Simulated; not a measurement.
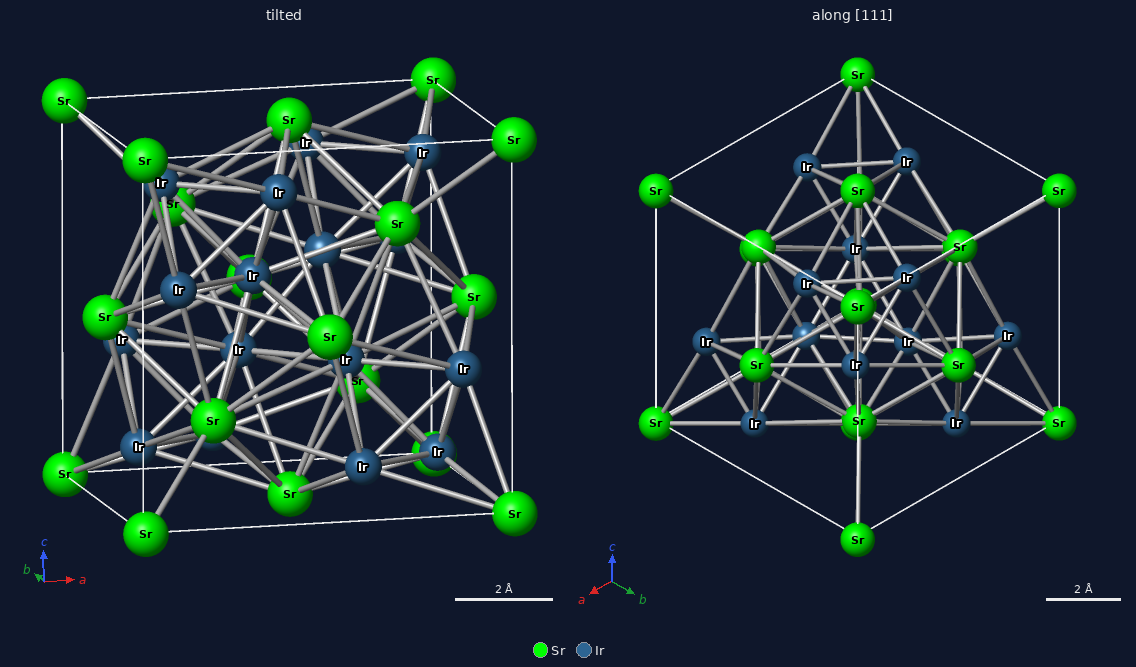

Shown here is a ball-and-stick view of the crystal, taken slightly off an axis and along [111]. The frame is the drawn cell (a repeat of the simulation cell); atoms at its boundary are shown with their periodic copies. Cell: a = 7.838 Å, b = 7.763 Å, c = 7.833 Å, α = 89.45°, β = 88.94°, γ = 89.56°.

- It has the composition SrIr₂.
- There is no symmetry operation other than the lattice translations (P1).
- It is a distorted form of a face-centred cubic structure, space group Fd-3m (No. 227) within 0.60 Å: cubic Laves phase (C15, MgCu₂ type).
- Counting shared atoms by their share gives 8 Sr, 16 Ir, or 24 atoms.

The model was built from a structure type known for this compound. The cell was then strained or its atoms displaced on purpose. It went into a calculation with the program.

At this level of theory the run's own cell isn't at rest (force components up to 0.9 eV/Å), so its distances can differ from those at equilibrium, the more so the softer the solid.

Cost: the PBE single point behind this (6 atoms in its input) took 6.3 s of wall time on 4 threads of Intel Xeon 6975P-C (Granite Rapids), with a peak memory of 0.77 GiB. The host was shared with other jobs. The program was a development build.
